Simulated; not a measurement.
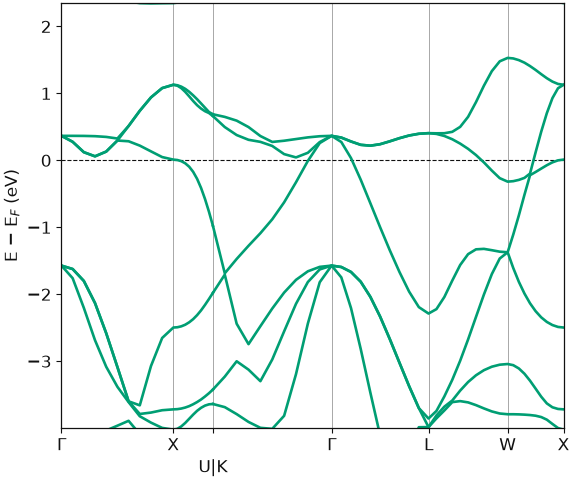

Write a caption that states what the plot shows.

Band structure of fluorite-type PtS2, space group Fm-3m (No. 225), 3 atoms in the primitive cell, relaxed with r2SCAN (cubic a = 5.952 Å). Level of theory: PBE, built-in PAW set, no spin polarisation, no spin-orbit coupling, 8×8×8 k mesh, 420 eV cutoff, Fermi-Dirac smearing of 0.02 eV. Energies are counted from the Fermi level.

A metal: 2 bands cross the Fermi level along this path. At Γ the nearest levels lie 1.57 eV below and 0.37 eV above the Fermi level.

Spin-orbit coupling is left out, which matters for Pt. The usual form of PtS2 is the layered CdI2 type. Bands are joined in order of energy, so crossings between the computed points show as kinks or gaps.

Timing: the PBE band structure behind this (3 atoms in its input) took 2.6 s of wall time on 2 threads of AMD EPYC 7R43 (Zen 3), with a peak memory of 0.36 GiB. The host was shared, and the program was a development build.
